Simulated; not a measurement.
**Al$_{3}$GaN$_{4}$: band-structure calculation (part 2 of 2)**

The same run, continued: Al$_{3}$GaN$_{4}$ (Amm2, 8 atoms in the cell); DFT, PBE with spin-orbit coupling, plane waves, PAW; cutoff 420 eV, 8×6×6 k-mesh, fixed occupations. The structure was built on a prototype by a generator; it need not be a known phase. The geometry comes from this level: r2SCAN.

Geometry of the input (Å; fractional positions):
```
3.1136  0.0000  0.0000
0.0000  3.1135  4.3988
0.0000  -3.1135  4.3988
Al 0.0000  0.0001  0.0001
Al 0.5000  0.0005  0.4996
Al 0.5000  0.4996  0.0005
Ga 0.0000  0.4998  0.4998
N  0.5000  0.1251  0.1251
N  0.0000  0.1169  0.6275
N  0.0000  0.6275  0.1169
N  0.5000  0.6304  0.6304
```

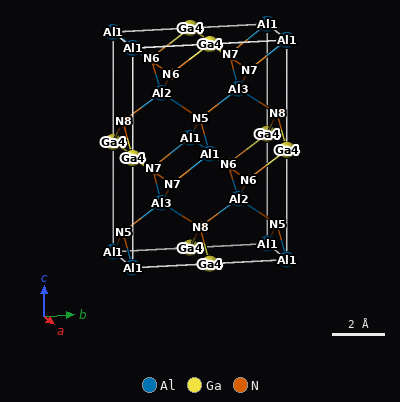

*The structure (ball-and-stick view of the cell 2 times as large as that of the calculation, set on its symmetry axes, seen slightly off an axis; atoms are numbered from 1 in the order of the input). An atom can appear more than once, as a periodic image.*

**Output, continued**
```
--- Per-component energies (eV) ---
  E_band       = 28.364201
  E_kinetic    = 725.699402
  E_local      = -3154.822601  (includes V_loc(G=0)·N_el)
  E_nonlocal   = 640.951830
  E_hartree    = 1390.886289
  E_xc         = -434.436567
  E_vxc        = -458.206080  (∫ρ·V_xc dr)
  E_paw        = -3905.992946  (= ΣΔE_a)
  E_vpaw       = -507.030413  (= ΣTr[D̂ρ^β])
  E_aug_tail   = 0.000336  (compensation charges beyond the density's cutoff)
  E_ewald      = -2202.853799
  E_smearing   = -0.000000  (= −TS)
  E_closure    = -0.000000  (closes the sum)
  Σ components = -6940.568056   (vs F -6940.568056, Δ=0.00e0)
--- Forces (eV/Å), atoms counted from 1 ---
  atom   1  Al     0.00000000    -0.00000000     0.00725066
  atom   2  Al     0.00000000     0.01073321    -0.00000561
  atom   3  Al     0.00000000    -0.01073321    -0.00000561
  atom   4  Ga     0.00000000    -0.00000000    -0.00768527
  atom   5  N      0.00000000    -0.00000000    -0.00012524
  atom   6  N      0.00000000    -0.06251302    -0.04465032
  atom   7  N     -0.00000000     0.06251302    -0.04465032
  atom   8  N     -0.00000000     0.00000000     0.08990899
  max |Σ_I F_I| component: 3.73e-5 eV/Å
--- Stress (GPa, compression-positive) ---
        5.041761      -0.000000      -0.000000
       -0.000000       5.017737       0.000000
       -0.000000       0.000000       5.011141
  P = ⅓ Tr σ = 5.0235 GPa (50.235 kbar)
--- Band table (eV; the first three rows and the last of 65) ---
  k-point 0: bands = ["-7.5340", "-7.5340", "-6.2333", "-6.2333", "-6.1404", "-6.1404", "-5.2683", "-5.2683", "-5.1824", "-5.1824", "-4.9453", "-4.9453", "-4.8347", "-4.8347", "-4.2510", "-4.2510", "-3.9229", "-3.9229", "1.3251", "1.3251", "1.7097", "1.7097", "2.5858", "2.5858", "5.6720", "5.6720", "5.6825", "5.6825", "6.9940", "6.9940", "7.0057", "7.0057", "7.0979", "7.0979", "7.1149", "7.1149", "7.6957", "7.6957", "7.7404", "7.7404", "7.8222", "7.8222", "11.1184", "11.1184", "11.1896", "11.1896", "13.9544", "13.9544", "14.7022", "14.7022", "15.9035", "15.9035", "17.2654", "17.2654"]
  k-point 1: bands = ["-7.4413", "-7.4410", "-6.2712", "-6.2582", "-6.1561", "-6.1442", "-5.3292", "-5.3170", "-5.2259", "-5.1900", "-4.9481", "-4.9452", "-4.8376", "-4.8346", "-4.3358", "-4.2945", "-3.9864", "-3.9622", "1.5627", "1.5655", "2.0042", "2.0059", "2.7244", "2.7244", "5.3797", "5.3900", "5.7564", "5.7568", "6.6970", "6.6999", "6.9252", "6.9253", "7.0829", "7.0833", "7.1001", "7.1020", "7.1099", "7.1114", "7.6812", "7.6817", "7.7734", "7.7742", "11.4925", "11.4968", "11.7079", "11.7081", "14.0916", "14.0922", "14.8598", "14.8637", "16.0719", "16.0749", "16.6540", "16.6638"]
  k-point 2: bands = ["-7.1848", "-7.1839", "-6.4261", "-6.4238", "-6.1562", "-6.1491", "-5.4841", "-5.4836", "-5.2391", "-5.2065", "-4.9480", "-4.9475", "-4.8436", "-4.8382", "-4.4396", "-4.3915", "-4.0677", "-4.0410", "2.0246", "2.0288", "2.8419", "2.8448", "3.0369", "3.0382", "4.9324", "4.9466", "5.7626", "5.7646", "5.9740", "5.9787", "5.9826", "5.9885", "6.6604", "6.6609", "7.1459", "7.1459", "7.1618", "7.1631", "7.6001", "7.6004", "7.6682", "7.6692", "12.3879", "12.3899", "12.6409", "12.6420", "14.0168", "14.0179", "14.7139", "14.7140", "16.1125", "16.1138", "16.9345", "16.9349"]
  k-point 64: bands = ["-6.4071", "-6.4071", "-5.9549", "-5.9549", "-5.7893", "-5.7893", "-5.0847", "-5.0847", "-5.0408", "-5.0408", "-4.9268", "-4.9268", "-4.4882", "-4.4882", "-4.0197", "-4.0197", "-3.6953", "-3.6953", "1.2551", "1.2551", "1.7039", "1.7039", "2.3854", "2.3854", "2.8110", "2.8110", "5.6788", "5.6788", "5.6930", "5.6930", "5.6984", "5.6984", "5.7054", "5.7054", "6.9944", "6.9944", "7.0291", "7.0291", "7.1805", "7.1805", "7.2009", "7.2009", "11.0579", "11.0579", "11.0797", "11.0797", "13.6034", "13.6034", "14.6956", "14.6956", "15.5643", "15.5643", "16.3603", "16.3603"]
```

**File rho_z.tsv**
```
# z_ang	rho[e/angstrom^3]	m_x[e/angstrom^3]	m_y[e/angstrom^3]	m_z[e/angstrom^3]	m_norm[e/angstrom^3]
# format = dft-planar-average/11
# lattice	3.113626759	0.000000000	0.000000000
# lattice	0.000000000	3.113528166	4.398765628
# lattice	0.000000000	-3.113528166	4.398765628
# sites	8
# site	13	0.000000000	0.000000000	0.001162037
# site	13	1.556813380	-1.553916829	2.199695271
# site	13	1.556813380	1.553916829	2.199695271
# site	31	0.000000000	0.000000000	4.397391718
# site	7	1.556813380	0.000000000	1.100752175
# site	7	0.000000000	-1.589774428	3.274554776
# site	7	0.000000000	1.589774428	3.274554776
# site	7	1.556813380	0.000000000	5.546022117
0.000000	3.470393e-1	0.000000e0	0.000000e0	0.000000e0	0.000000e0
0.134729	4.544269e-1	0.000000e0	0.000000e0	0.000000e0	0.000000e0
0.269459	5.712652e-1	0.000000e0	0.000000e0	0.000000e0	0.000000e0
0.404188	6.688587e-1	0.000000e0	0.000000e0	0.000000e0	0.000000e0
0.538917	7.208780e-1	0.000000e0	0.000000e0	0.000000e0	0.000000e0
0.673647	7.197014e-1	0.000000e0	0.000000e0	0.000000e0	0.000000e0
0.808376	6.722256e-1	0.000000e0	0.000000e0	0.000000e0	0.000000e0
0.943105	5.875642e-1	0.000000e0	0.000000e0	0.000000e0	0.000000e0
1.077835	4.793542e-1	0.000000e0	0.000000e0	0.000000e0	0.000000e0
1.212564	3.723042e-1	0.000000e0	0.000000e0	0.000000e0	0.000000e0
1.347294	2.867664e-1	0.000000e0	0.000000e0	0.000000e0	0.000000e0
1.482023	2.269922e-1	0.000000e0	0.000000e0	0.000000e0	0.000000e0
1.616752	1.895143e-1	0.000000e0	0.000000e0	0.000000e0	0.000000e0
1.751482	1.709085e-1	0.000000e0	0.000000e0	0.000000e0	0.000000e0
1.886211	1.707509e-1	0.000000e0	0.000000e0	0.000000e0	0.000000e0
2.020940	1.946822e-1	0.000000e0	0.000000e0	0.000000e0	0.000000e0
2.155670	2.646832e-1	0.000000e0	0.000000e0	0.000000e0	0.000000e0
2.290399	4.276285e-1	0.000000e0	0.000000e0	0.000000e0	0.000000e0
2.425128	7.238227e-1	0.000000e0	0.000000e0	0.000000e0	0.000000e0
2.559858	1.084381e0	0.000000e0	0.000000e0	0.000000e0	0.000000e0
2.694587	1.302039e0	0.000000e0	0.000000e0	0.000000e0	0.000000e0
2.829316	1.250999e0	0.000000e0	0.000000e0	0.000000e0	0.000000e0
2.964046	1.055308e0	0.000000e0	0.000000e0	0.000000e0	0.000000e0
3.098775	8.989824e-1	0.000000e0	0.000000e0	0.000000e0	0.000000e0
3.233504	8.214784e-1	0.000000e0	0.000000e0	0.000000e0	0.000000e0
3.368234	7.729958e-1	0.000000e0	0.000000e0	0.000000e0	0.000000e0
3.502963	7.151855e-1	0.000000e0	0.000000e0	0.000000e0	0.000000e0
3.637692	6.325771e-1	0.000000e0	0.000000e0	0.000000e0	0.000000e0
3.772422	5.251037e-1	0.000000e0	0.000000e0	0.000000e0	0.000000e0
3.907151	4.116277e-1	0.000000e0	0.000000e0	0.000000e0	0.000000e0
4.041881	3.157488e-1	0.000000e0	0.000000e0	0.000000e0	0.000000e0
4.176610	2.454986e-1	0.000000e0	0.000000e0	0.000000e0	0.000000e0
4.311339	1.973303e-1	0.000000e0	0.000000e0	0.000000e0	0.000000e0
4.446069	1.659007e-1	0.000000e0	0.000000e0	0.000000e0	0.000000e0
4.580798	1.467218e-1	0.000000e0	0.000000e0	0.000000e0	0.000000e0
4.715527	1.383326e-1	0.000000e0	0.000000e0	0.000000e0	0.000000e0
4.850257	1.423927e-1	0.000000e0	0.000000e0	0.000000e0	0.000000e0
4.984986	1.623633e-1	0.000000e0	0.000000e0	0.000000e0	0.000000e0
5.119715	2.015500e-1	0.000000e0	0.000000e0	0.000000e0	0.000000e0
5.254445	2.624336e-1	0.000000e0	0.000000e0	0.000000e0	0.000000e0
```

**File v_z.tsv**
```
# z_ang	v_es[eV]	v_tot[eV]	b_x[eV]	b_y[eV]	b_z[eV]
# format = dft-planar-average/11
# xc	pbe
# density_cutoff_ev	1680
# datasets	Al=:simpson_from_first_knot:soft	Ga=:simpson_from_first_knot:soft	N=:simpson_from_first_knot:soft
# lattice	3.113626759	0.000000000	0.000000000
# lattice	0.000000000	3.113528166	4.398765628
# lattice	0.000000000	-3.113528166	4.398765628
# sites	8
# site	13	0.000000000	0.000000000	0.001162037
# site	13	1.556813380	-1.553916829	2.199695271
# site	13	1.556813380	1.553916829	2.199695271
# site	31	0.000000000	0.000000000	4.397391718
# site	7	1.556813380	0.000000000	1.100752175
# site	7	0.000000000	-1.589774428	3.274554776
# site	7	0.000000000	1.589774428	3.274554776
# site	7	1.556813380	0.000000000	5.546022117
0.000000	2.674253e0	-9.473225e0	0.000000e0	0.000000e0	0.000000e0
0.134729	1.239385e0	-1.147732e1	0.000000e0	0.000000e0	0.000000e0
0.269459	-4.388986e-1	-1.347869e1	0.000000e0	0.000000e0	0.000000e0
0.404188	-1.852385e0	-1.490673e1	0.000000e0	0.000000e0	0.000000e0
0.538917	-2.430686e0	-1.522717e1	0.000000e0	0.000000e0	0.000000e0
0.673647	-1.790189e0	-1.420673e1	0.000000e0	0.000000e0	0.000000e0
0.808376	6.305319e-2	-1.193843e1	0.000000e0	0.000000e0	0.000000e0
0.943105	2.701631e0	-8.820529e0	0.000000e0	0.000000e0	0.000000e0
1.077835	5.491317e0	-5.430306e0	0.000000e0	0.000000e0	0.000000e0
1.212564	7.876855e0	-2.349018e0	0.000000e0	0.000000e0	0.000000e0
1.347294	9.463038e0	-5.673051e-2	0.000000e0	0.000000e0	0.000000e0
1.482023	9.991383e0	1.050697e0	0.000000e0	0.000000e0	0.000000e0
1.616752	9.632745e0	1.058123e0	0.000000e0	0.000000e0	0.000000e0
1.751482	8.650188e0	2.517499e-1	0.000000e0	0.000000e0	0.000000e0
1.886211	7.205649e0	-1.196310e0	0.000000e0	0.000000e0	0.000000e0
2.020940	5.698553e0	-2.962611e0	0.000000e0	0.000000e0	0.000000e0
2.155670	4.468868e0	-4.819517e0	0.000000e0	0.000000e0	0.000000e0
2.290399	3.627601e0	-6.543763e0	0.000000e0	0.000000e0	0.000000e0
2.425128	3.081060e0	-7.976951e0	0.000000e0	0.000000e0	0.000000e0
2.559858	2.672845e0	-9.191238e0	0.000000e0	0.000000e0	0.000000e0
2.694587	1.976387e0	-1.058397e1	0.000000e0	0.000000e0	0.000000e0
2.829316	7.427389e-1	-1.235001e1	0.000000e0	0.000000e0	0.000000e0
2.964046	-7.576075e-1	-1.415323e1	0.000000e0	0.000000e0	0.000000e0
3.098775	-2.050770e0	-1.546556e1	0.000000e0	0.000000e0	0.000000e0
3.233504	-2.604296e0	-1.578601e1	0.000000e0	0.000000e0	0.000000e0
3.368234	-2.030993e0	-1.482251e1	0.000000e0	0.000000e0	0.000000e0
3.502963	-2.883156e-1	-1.262885e1	0.000000e0	0.000000e0	0.000000e0
3.637692	2.260543e0	-9.548626e0	0.000000e0	0.000000e0	0.000000e0
3.772422	5.018822e0	-6.153259e0	0.000000e0	0.000000e0	0.000000e0
3.907151	7.470238e0	-2.999714e0	0.000000e0	0.000000e0	0.000000e0
4.041881	9.239005e0	-5.078269e-1	0.000000e0	0.000000e0	0.000000e0
4.176610	9.980991e0	8.557632e-1	0.000000e0	0.000000e0	0.000000e0
4.311339	9.711159e0	1.057368e0	0.000000e0	0.000000e0	0.000000e0
4.446069	8.772007e0	4.150983e-1	0.000000e0	0.000000e0	0.000000e0
4.580798	7.408691e0	-8.506311e-1	0.000000e0	0.000000e0	0.000000e0
4.715527	5.989263e0	-2.316427e0	0.000000e0	0.000000e0	0.000000e0
4.850257	4.894526e0	-3.812736e0	0.000000e0	0.000000e0	0.000000e0
4.984986	4.232188e0	-5.316597e0	0.000000e0	0.000000e0	0.000000e0
5.119715	3.876294e0	-6.612336e0	0.000000e0	0.000000e0	0.000000e0
5.254445	3.521107e0	-7.848499e0	0.000000e0	0.000000e0	0.000000e0
```

**Key numbers**

| quantity | value |
| --- | --- |
| outcome | converged |
| space group (tolerance 0.01 Å) | Amm2 (38) |
| electrons treated | 42 |
| free energy | −6940.5681 eV |
| Fermi energy | 7.822 eV |
| gap on the k-point mesh | 3.24 eV |
| net moment of the cell | 0.00 μB |
| integrated absolute moment | 0.00 μB |
| pressure | 5.02 GPa |
| largest force (length of the vector) | 0.090 eV/Å |
| hardware | 4 threads of AMD EPYC (Zen 5), 32 GiB of memory available, shared host |
| wall time | 11 s (CPU time 41 s) |
| peak memory | 1.1 GiB |

**Notes**

The cell is under a pressure of 5.0 GPa at this level, so it is not at its equilibrium volume.
